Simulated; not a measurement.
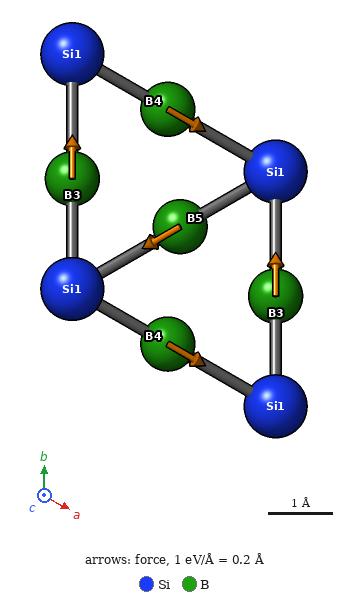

Starting geometry of solid SiB4 (a generated structure, set up in I-43m) (coarse preliminary run) with the computed forces as orange arrows. A ball-and-stick model of the cell of the calculation, seen along the c axis.

Computed with an electronic-structure code, DFT PBE, scalar-relativistic, plane waves, PAW. Settings: plane-wave cutoff 420 eV; k-point mesh 6 × 6 × 6; occupations gaussian; smearing width 0.1 eV; no spin polarisation; cell and atoms relaxed; force threshold 0.04 eV/Å; at most 70 steps.

Is this structure relaxed? If not, where do the atoms go?

Answer. It isn't relaxed: the largest force vector, on B atoms, is 3.77 eV/Å. The atoms end up moving mostly along the starting forces (cosine between the two patterns 1.00). After 4 accepted moves (5 points after the start) the energy has fallen by 0.893 eV per cell of the calculation. The largest force component goes from 2.2 to under 0.0001 eV/Å. The pressure goes from 5.93 to −0.01 GPa. The SCF was repeated once at an unchanged geometry on a basis and grid sized afresh for the cell, which shifted the energy by 0.3 meV per cell of the calculation at most. The largest moves relative to the cell, 0.12 Å, are those of B atoms. Si stays in place. The drawn cell changes as follows: a = b = c 3.939 → 3.932 Å (−0.2 %); the volume changes by −0.6 %. Some distances before and after: B–Si 2.090 → 1.966 Å, B–Si 1.850 → 1.966 Å. The space group (tolerance 0.01 Å) goes from I-43m (No. 217) to Im-3m (No. 229). The run took 9.8 s on 1 thread of Arm Neoverse V2, with other jobs on the host, peak memory 0.36 GiB.
